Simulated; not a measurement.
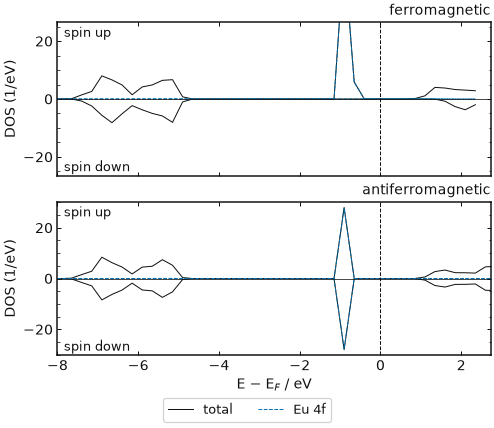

Spin-resolved densities of states of EuCl$_{2}$, space group Fm-3m, 6 atoms in the cell, in two magnetic states on the same cell (spin down negative; each from its own Fermi level). Level of theory: DFT with r2SCAN, PAW plane waves, spin-polarised, 5×5×4 k mesh, 500 eV cutoff, Gaussian smearing of 0.096 eV.

**How does the magnetic order change the electronic structure?**

Ferromagnetic: net moment 14.0 μB, local moments 14.2 μB in all, gap 1.45 eV; antiferromagnetic: net moment 0.0 μB, local moments 14.1 μB in all, gap 1.60 eV.

**Which of these states is lowest in energy?**

The two lowest lie within 1 meV an atom, the ferromagnetic one lower, which is too close to call at this level.

The structure was built from a prototype or by substitution, so it need not be a known phase. Spin-orbit coupling is left out, which matters for Eu.

Time and hardware: of two timed runs behind this (inputs of 6 atoms), the shorter took 39 s of wall time and the longer 52 s, on one thread (processor not recorded). The program was a development build.
